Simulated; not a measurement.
WSi$_{2}$: single-point calculation

- system: WSi$_{2}$ (I4/mmm, 3 atoms in the cell)
- method: DFT, LDA, plane waves, PAW, no spin polarisation

Figures and captions count atoms from 1; the log counts them from 0 in places.

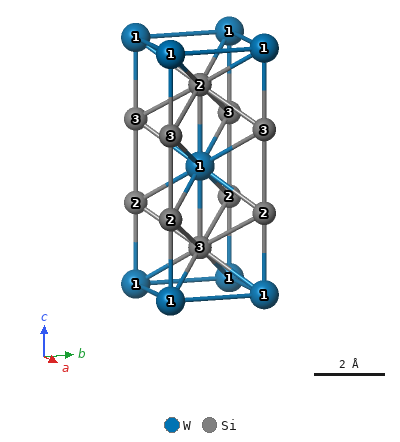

*The structure (ball-and-stick view of the cell 2 times as large as that of the calculation, set on its symmetry axes, seen slightly off an axis; atoms are numbered from 1 in the order of the input).*

Near neighbours in the crystal (not all of them lie inside the picture): W has 10 Si at 2.37 Å and 4 W at 2.87 Å; Si has 5 Si at 2.33 to 2.44 Å and 5 W at 2.37 Å.

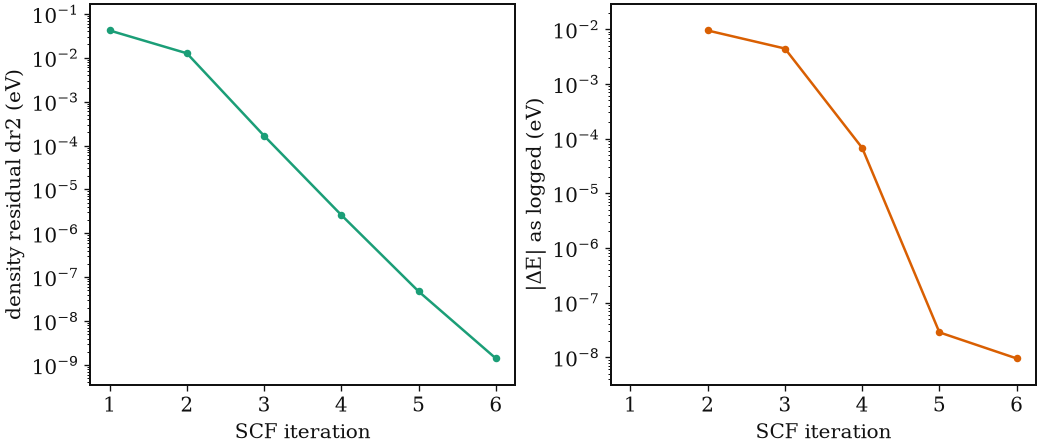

*Convergence of the self-consistent field: density residual dr2 and size of the energy change against the SCF iteration.*

The residual falls at every step.

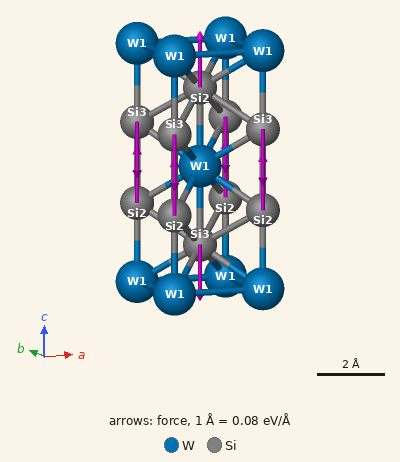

*Forces on the atoms as pink arrows (ball-and-stick view of the cell 2 times as large as that of the calculation, set on its symmetry axes, seen slightly off an axis; atoms are numbered from 1 in the order of the input).*

The largest act on Si2, Si3 (0.14 eV/Å). The geometry is not a stationary point of this energy.

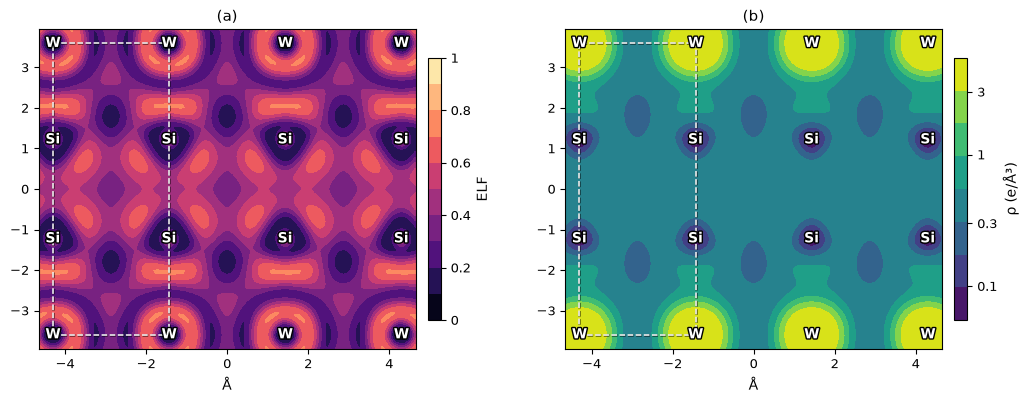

*(a) ELF; (b) valence pseudo-density on the (100) plane of the conventional cell.*

Atoms in the plane: W and Si. Si–W (2.37 Å): ρ at the midpoint is about 0.6 e/Å³; the ELF is about 0.35 at the midpoint. W–W (2.87 Å): ρ at the midpoint is about 0.39 e/Å³; the ELF is about 0.35 at the midpoint (no localised pair between them). Si–Si (2.44 Å): ρ is about 0.44 e/Å³ halfway, a local maximum along the line; the ELF is about 0.45 at the midpoint. Away from the nuclei the density in this plane falls to 0.26 e/Å³ at its lowest. The strong features right at W lie inside the PAW spheres (semicore, d or f shells) and say nothing about bonding. The fields are those of the smooth PAW valence density.

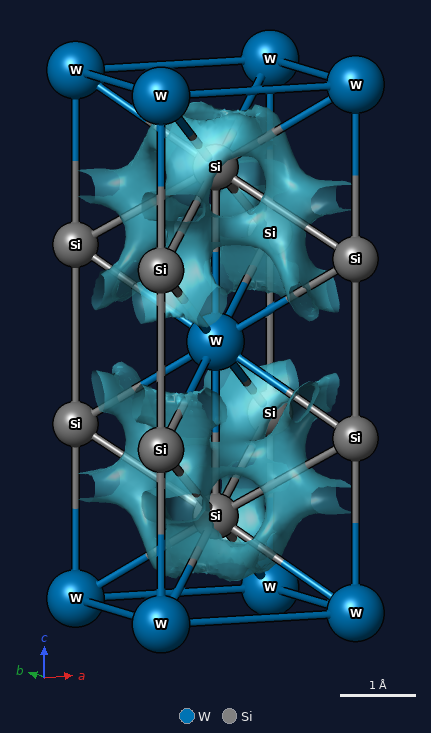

*Isosurface of the ELF at 0.6 (cyan), seen slightly off an axis. Only the valence region is drawn (cores and ρ < 0.01 e/Å³ removed). Sticks mark near contacts. The outline is the cell set on symmetry axes.*

Profiles from the grid: Si–Si (2.33 Å): the ELF peaks at about 0.70 between the atoms. Si–W (2.37 Å): the ELF is about 0.40 at the midpoint.

These pictures come from the run below.

The input
```yaml
crystal:
  lattice:
    - [-1.4330314257, 1.4330314257, 3.595366748]
    - [1.4330314257, -1.4330314257, 3.595366748]
    - [1.4330314257, 1.4330314257, -3.595366748]
  atoms:
    - { symbol: W, position: [0.0, 0.0, 0.0] }
    - { symbol: Si, position: [0.3302176175, 0.3302176175, 0.0] }
    - { symbol: Si, position: [-0.3302176175, -0.3302176175, 0.0] }
  symmetry: { detect: false }
kpoints:
  mp_grid: { grid: [14, 14, 14] }
scf:
  occupations: { method: fermi_dirac, width: 0.1 }
hamiltonian:
  xc: lda
  pseudopotentials: { kind: paw }
output:
  forces: true
  stress: true
  eigenvalues: true
  populations: true
  write_density: true
  write_potential: true
  elf: true
  volumetric_format: npy
```

Run as:
```bash
dft run input.yaml --threads 1 --pin off --max-ram 3072MiB --backend cpu --events-out ev --progress --plain --runs-dir out
```

The program's output
```
Engine: dft, x86_64-unknown-linux-gnu
Pseudopotentials: kind: paw
Pseudopotential: W, paw, valence charge 14, recommended cutoff 420 eV (normal), W.paw
Pseudopotential: Si, paw, valence charge 4, recommended cutoff 420 eV (normal), Si.paw
Functional definition: SPW92
  exchange = slater_x
  correlation = pw_c
Crystal: 3 atoms, lattice volume = 29.533 Å³
Basis set: ecut = 420 eV, 577 PW (Γ)
Bands: 15, of which v1, the nominal top of the filled ones, is band 11 counted from 1 (10 counted from 0)
Symmetry: 1 space group operations
k-points: 1376 of 2744 (time reversal used)
Non-local potential: W, projectors of the file, l = 0: 3, l = 1: 2, l = 2: 2, l = 3: 1
Non-local potential: Si, projectors of the file, l = 0: 2, l = 1: 2, l = 2: 2
PAW form: soft (Blöchl's): semilocal exchange-correlation on the pseudo side does not see the compensation charge
PAW frozen core: W, regenerated for the run's functional, and the local potential with it (the file was generated under x = pbe(κ = 0.804, μ = 0.2195149727645171), c = pbe(β = 0.06672455060314922))
PAW frozen core: Si, regenerated for the run's functional, and the local potential with it (the file was generated under x = pbe(κ = 0.804, μ = 0.2195149727645171), c = pbe(β = 0.06672455060314922))
PAW one-centre angular grid: W, 590 points (default); XC on 64 Gauss nodes
PAW one-centre angular grid: Si, 110 points (default); XC on 64 Gauss nodes
Initial density: superposition of atomic densities (neutral atoms: chi_scale 0, normalization atom), corrected by the library's trained network
Initial wavefunctions: pseudopotential atomic-orbital guess
Functional: x = slater, c = lda
SCF iter   1: F=—  HF=-11345.430310 eV  |F-HF|=—  |Δ(HF+E_count)|=         —  Δρ=1.03e-2  dr2=4.17e-2  ethr=1.77e-3  ⟨swp⟩=5.2  Hψ=121628  notcnv=0
preconditioner: auto → Kerker (q_TF=auto, 2.598 Å⁻¹)  [metal: Δε(μ)=0.081 eV  Ē_g=10.381 eV  σ=0.100 eV  W_gap=0.20  n_scr=10 (ndim 8)  ℏωp=25.6 eV  f_vac=0.000  D(μ)=0.20/eV (n_scr^D=0)]
SCF iter   2: F=—  HF=-11345.420844 eV  |F-HF|=—  |Δ(HF+E_count)|=   9.47e-3  Δρ=5.79e-3  dr2=1.26e-2  ethr=1.90e-4  ⟨swp⟩=1.0  Hψ=31652  notcnv=0
SCF iter   3: F=—  HF=-11345.416412 eV  |F-HF|=—  |Δ(HF+E_count)|=   4.43e-3  Δρ=7.37e-4  dr2=1.66e-4  ethr=5.71e-5  ⟨swp⟩=2.3  Hψ=29300  notcnv=0
SCF iter   4: F=—  HF=-11345.416345 eV  |F-HF|=—  |Δ(HF+E_count)|=   6.75e-5  Δρ=1.14e-4  dr2=2.60e-6  ethr=7.53e-7  ⟨swp⟩=2.1  Hψ=30637  notcnv=0
SCF iter   5: F=—  HF=-11345.416345 eV  |F-HF|=—  |Δ(HF+E_count)|=   2.85e-8  Δρ=1.46e-5  dr2=4.74e-8  ethr=1.18e-8  ⟨swp⟩=2.2  Hψ=30536  notcnv=0
SCF iter   6: F=-11345.416345 eV  HF=-11345.416345 eV  |F-HF|=1.11e-9  |Δ(HF+E_count)|=   9.51e-9  Δρ=2.09e-6  dr2=1.41e-9  ethr=2.16e-10  ⟨swp⟩=6.3  Hψ=128112  notcnv=0
SCF 1 converged in 6 iterations: F = -11345.416345 eV  dr2 = 1.41e-9
  greatest PAW one-centre occupation: 1.000 electrons in one spin orbital (limit 2), on the W atom at site 0 (counted from 0), in its partial waves of l = 0
SCF converged after 6 iterations
Free energy (F): -11345.416345 eV
Harris-Foulkes:  -11345.416345 eV  (|F-HF|=1.11e-9)
Internal energy: -11345.409345 eV  (E = F + TS)
E sigma→0 (E₀):  -11345.412845 eV
Entropy (-TS):   -0.007000 eV (-2.333 meV/atom)
Fermi energy:    23.331437 eV
--- Per-component energies (eV) ---
  E_band       = 49.705835
  E_kinetic    = 581.242849
  E_local      = -741.128547  (includes V_loc(G=0)·N_el)
  E_nonlocal   = 66.624146
  E_hartree    = 320.369430
  E_xc         = -393.728262
  E_vxc        = -357.463377  (∫ρ·V_xc dr)
  E_paw        = -9286.014113  (= ΣΔE_a)
  E_vpaw       = -140.309058  (= ΣTr[D̂ρ^β])
  E_aug_tail   = -0.000070  (compensation charges beyond the density's cutoff)
  E_ewald      = -1893.226592
  E_core_change = 0.451814  (= ΣΔE_core)
  E_smearing   = -0.007000  (= −TS)
  E_closure    = 0.000000  (closes the sum)
  Σ components = -11345.416345   (vs F -11345.416345, Δ=0.00e0)
--- Forces (eV/Å), atoms counted from 1 ---
  atom   1  W     -0.00000002     0.00000001    -0.00000002
  atom   2  Si     0.00000005     0.00000002     0.13712040
  atom   3  Si    -0.00000003    -0.00000003    -0.13712038
  max |Σ_I F_I| component: 7.71e-9 eV/Å
--- Stress (GPa, compression-positive) ---
      126.916405       0.000002       0.000001
        0.000002     126.916406       0.000001
        0.000001       0.000001     125.515358
  P = ⅓ Tr σ = 126.4494 GPa (1264.494 kbar)
--- Band table (eV; the first three rows and the last of 1376) ---
  k-point 0: bands = ["-49.9132", "-14.6863", "-14.2723", "-14.2723", "6.4149", "14.2313", "18.1454", "19.5445", "19.5445", "19.6637", "24.4944", "24.8028", "28.0445", "28.0445", "28.4597"]
  k-point 1: bands = ["-49.9092", "-14.6779", "-14.3124", "-14.3052", "6.6408", "14.4610", "18.2877", "18.5062", "18.8394", "20.6856", "23.4216", "25.7273", "28.1844", "28.2004", "28.3612"]
  k-point 2: bands = ["-49.8979", "-14.6549", "-14.4197", "-14.3966", "7.2932", "15.0863", "17.5036", "17.6122", "18.7037", "21.3634", "21.4049", "27.4721", "28.1147", "28.5922", "28.7390"]
  k-point 1375: bands = ["-49.9120", "-14.7697", "-14.2765", "-14.2765", "9.3446", "10.3958", "17.3817", "19.3532", "22.4757", "22.4757", "22.7463", "22.7463", "24.8046", "28.5724", "29.1827"]
--- Löwdin populations: 3 sites ---
  site symbol       q [e]
     0      W     14.2666
     1     Si      3.7364
     2     Si      3.7364
  spilling = 0.011850 (of n_electrons = 22.000000)
```

File populations.tsv
```
# site	symbol	l	j	q
# orbitals = lowdin
# n_electrons = 22.000000
# spilling = 0.011850
0	W	0_5S	-	1.895203
0	W	0_6S	-	0.488273
0	W	1_5P	-	5.975225
0	W	2_5D	-	5.907859
1	Si	0_3S	-	1.000759
1	Si	1_3P	-	2.735607
2	Si	0_3S	-	1.000759
2	Si	1_3P	-	2.735607
```

File rho_z.tsv
```
# z_ang	rho[e/angstrom^3]
# format = dft-planar-average/11
# lattice	-1.433031426	1.433031426	3.595366748
# lattice	1.433031426	-1.433031426	3.595366748
# lattice	1.433031426	1.433031426	-3.595366748
# sites	3
# site	74	0.000000000	0.000000000	0.000000000
# site	14	0.000000000	0.000000000	2.374506883
# site	14	0.000000000	0.000000000	-2.374506883
0.000000	1.019823e0
0.137573	1.015999e0
0.275147	1.003854e0
0.412720	9.817482e-1
0.550294	9.480625e-1
0.687867	9.023263e-1
0.825441	8.459537e-1
0.963014	7.822564e-1
1.100588	7.157797e-1
1.238161	6.513284e-1
1.375735	5.930988e-1
1.513308	5.441373e-1
1.650882	5.061445e-1
1.788455	4.795834e-1
1.926029	4.640751e-1
2.063602	4.590008e-1
2.201176	4.640751e-1
2.338749	4.795834e-1
2.476323	5.061445e-1
2.613896	5.441373e-1
2.751470	5.930988e-1
2.889043	6.513284e-1
3.026617	7.157797e-1
3.164190	7.822564e-1
3.301764	8.459537e-1
3.439337	9.023263e-1
3.576911	9.480625e-1
3.714484	9.817482e-1
3.852058	1.003854e0
3.989631	1.015999e0
```

Results in brief

```tsv
quantity	value
outcome	converged
space group (tolerance 0.01 Å)	I4/mmm (139)
electrons treated	22
free energy	−11345.4163 eV
Fermi energy	23.331 eV
pressure	126.45 GPa
largest force (length of the vector)	0.137 eV/Å
hardware	1 thread of AMD EPYC (Zen 3), 32 GiB of memory available, shared host
wall time	67 s
peak memory	0.98 GiB
```

Remarks

Settings noted for this run: crystal.symmetry = {"detect": false}, hamiltonian.xc = "lda". Spin–orbit coupling is left out, which matters for W. The cell is under a pressure of 126 GPa at this level, so it is not at its volume of zero pressure.
